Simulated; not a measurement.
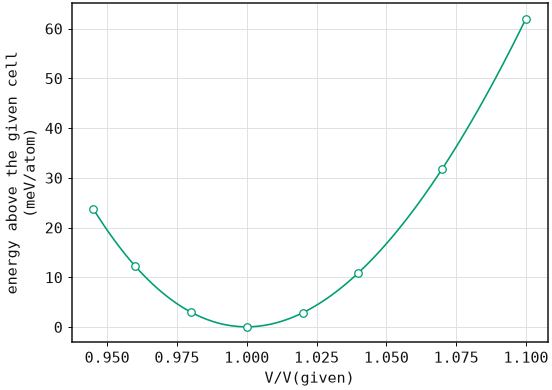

The figure shows the energy above the given cell against V/V(given) for ThSi, space group Pnma (No. 62) (cell built by us, not taken from a database).

The given structure:
```
CELL_PARAMETERS angstrom
7.92393 0.00000 0.00000
0.00000 4.15733 0.00000
0.00000 0.00000 5.89965
ATOMIC_POSITIONS crystal
Th 0.82025 0.25000 0.12427
Th 0.32025 0.25000 0.37573
Th 0.17975 0.75000 0.87573
Th 0.67975 0.75000 0.62427
Si 0.96181 0.25000 0.62822
Si 0.46181 0.25000 0.87178
Si 0.03819 0.75000 0.37178
Si 0.53819 0.75000 0.12822
```

Calculation: plane-wave density functional theory, PAW datasets, Gaussian smearing 0.05 eV: equation of state, the given cell scaled in volume with shape and atoms relaxed at each volume; third-order Birch-Murnaghan fit. Level: PBE, no spin polarisation.

PAW set soft_2; wave cutoff 420 eV; k mesh 4×8×6.

V(given) is 24.29 Å³/atom.

From this curve and the settings, what does the calculation give for the pressure at the same points?

The pressure falls from 5.9 GPa at V/V(given) 0.945 to −7.5 GPa at 1.100, and changes sign near 1.000.

| V/V(given) | pressure (GPa) |
| --- | --- |
| 0.945 | 5.9 |
| 0.960 | 4.2 |
| 0.980 | 2.0 |
| 1.000 | 0.0 |
| 1.020 | −1.8 |
| 1.040 | −3.5 |
| 1.070 | −5.7 |
| 1.100 | −7.5 |

Wall times with 8 atoms in the input, where recorded: PBE fixed-volume relaxation (7 runs), 50 to 62 s each; PBE single point, 72 s. They ran on 4 threads of Arm Neoverse V1. Launch command: `dft run input.yaml --threads 4 --pin off --max-ram 8192MiB --backend cpu --events-out ev --progress --plain --runs-dir out`. Each time covers all that its run computed. The hosts were shared, so the times are rough. The program was a development build.
